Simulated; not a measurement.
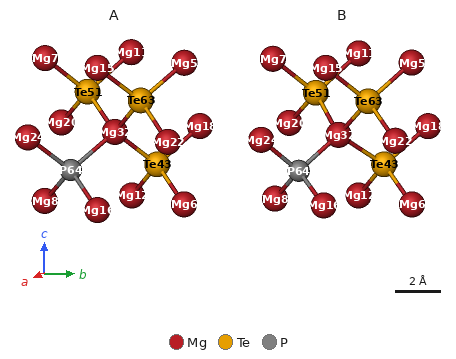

Two geometries of a defect cell of composition Mg₃₂Te₃₁P (cell charge +1), drawn at one scale. One is the start of a relaxation, the other its converged end. A ball-and-stick model of the atoms within 5.0 Å of the atom that moves most (axes of the cell of the calculation (origin shifted)), seen slightly off an axis.

Method: DFT, PBEsol, PAW, plane waves. (plane-wave cutoff 420 eV; k-point mesh 1 × 1 × 1; mesh shifted by (0.25, 0.25, 0.25); collinear spin; atoms relaxed in a fixed cell; force threshold 0.03 eV/Å; at most 80 steps)

Which one is relaxed?

Answer. Structure B is the relaxed one. Over 4 geometry steps the energy falls by 0.568 eV per cell of the calculation. Largest force component: 0.48 eV/Å at the start, 0.021 eV/Å at the end. The largest move is that of Mg32, 0.29 Å roughly along [2 −1 −1]. By element the largest moves are Mg 0.29 Å, Te 0.12 Å, P 0.04 Å. The cell doesn't change. Some distances before and after: Mg8–P64 2.778 → 2.509 Å, Mg16–P64 2.814 → 2.552 Å, Mg24–P64 2.797 → 2.555 Å, Mg32–Te43 2.739 → 2.838 Å. Bond angles that change, for instance: Te63–Mg32–P64 108.9° → 116.8°, Mg5–Te63–Mg32 108.5° → 114.9°, Te43–Mg32–Te51 109.6° → 103.6°. Cost: 17 s on 1 × NVIDIA GB300 Max-Q with 8 threads of Arm Neoverse-V2, peak memory 2.5 GiB.

Limits of the set-up: the cell is charged, on a uniform background, and energies carry no finite-size correction.
